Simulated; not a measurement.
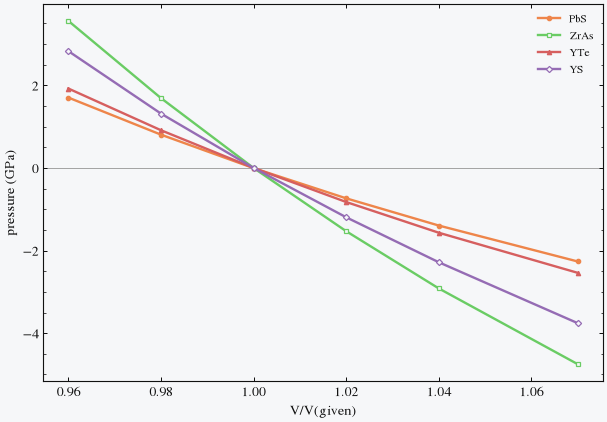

The picture above shows the pressure against V/V(given), with one curve for each compound, for PbS, YS, YTe and ZrAs (all in space group F-43m (No. 216)).

Calculation: plane-wave density functional theory, PAW datasets, Gaussian smearing 0.05 eV: equation of state, the given cell scaled in volume with shape and atoms relaxed at each volume (as far as symmetry leaves them free); third-order Birch-Murnaghan fit. Level: r2SCAN, no spin polarisation.

```csv
setting,value
PAW set,soft_2
wave cutoff,500 eV
symmetry use,detected
```

Settings that differ: PbS: k mesh 6×6×6; ZrAs: k mesh 10×10×10; YTe: k mesh 8×8×8; YS: k mesh 10×10×10; V(given) differs: PbS 35.96 Å³/atom, ZrAs 27.51 Å³/atom, YTe 40.18 Å³/atom, YS 28.54 Å³/atom.

> Order the curves by fitted bulk modulus, smallest first.

PbS 38.5, YTe 43.4, YS 62.7, ZrAs 80.4 GPa.

> For PbS: read off the course of the pressure.

It falls from 1.704 GPa at V/V(given) 0.96 to −2.265 GPa at 1.07, and changes sign near 1.00.

> For ZrAs: read off the course of the pressure.

It falls from 3.561 GPa at V/V(given) 0.96 to −4.752 GPa at 1.07, and changes sign near 1.00.

Keep in mind: the elastic constants find this structure unstable (PbS).

Run times: 24 of the runs behind this (r2SCAN single point; inputs of 2 atoms) needed 2.8 to 33 s of wall time each (median 5.5 s), on 2 threads of Arm Neoverse V1 or Arm Neoverse V2. Launch command: `dft run input.yaml --threads 2 --pin off --max-ram 2662MiB --backend cpu --events-out ev --progress --plain --runs-dir out`. The hosts were shared, so the times are rough. The program was a development build.
